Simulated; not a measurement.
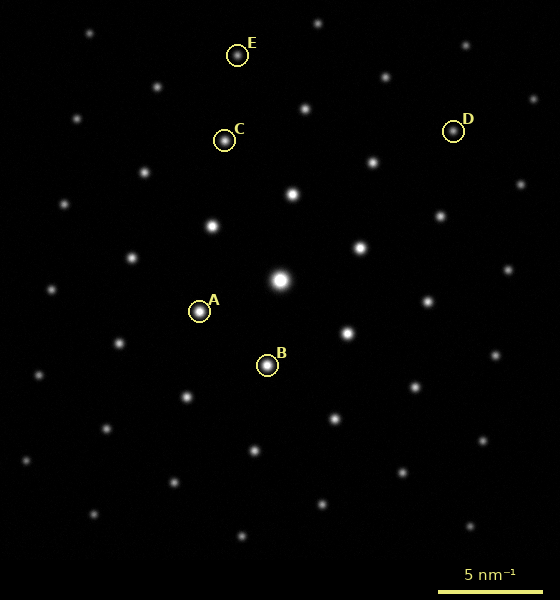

Kinematic zone-axis pattern, calculated for 200 keV electrons with B = 0.3 Å². The zone axis points towards the electron source and the pattern is seen from the source side.

The sample is GdSe₂, space group Fm-3m (No. 225), a = 6.791 Å. Structure: the input geometry of an electronic-structure calculation (not necessarily at equilibrium); the starting structure was generated, so it need not be a known form of this composition.

```json
{"atom": "Gd", "site": "4a", "symmetry": "m-3m", "x": "0.0000", "y": "0.0000", "z": "0.0000"}
{"atom": "Se", "site": "8c", "symmetry": "-43m", "x": "0.2500", "y": "0.7500", "z": "0.7500"}
```

Spot A is indexed 0 -2 2 and spot B 2 -2 0.

Give hkl for C, D, E.

C = A − 2B = -4 2 2 (d = 1.386 Å). D = −2A − B = -2 6 -4 (d = 0.908 Å). E = A − 3B = -6 4 2 (d = 0.908 Å).

Which zone axis is this?

The cross product of A and B is parallel to [111]; every spot obeys hu + kv + lw = 0.

The calculation behind this (3 atoms in its input, 2 SCF iterations) took 15 s of wall time on 4 threads (processor not recorded). The program was a development build.
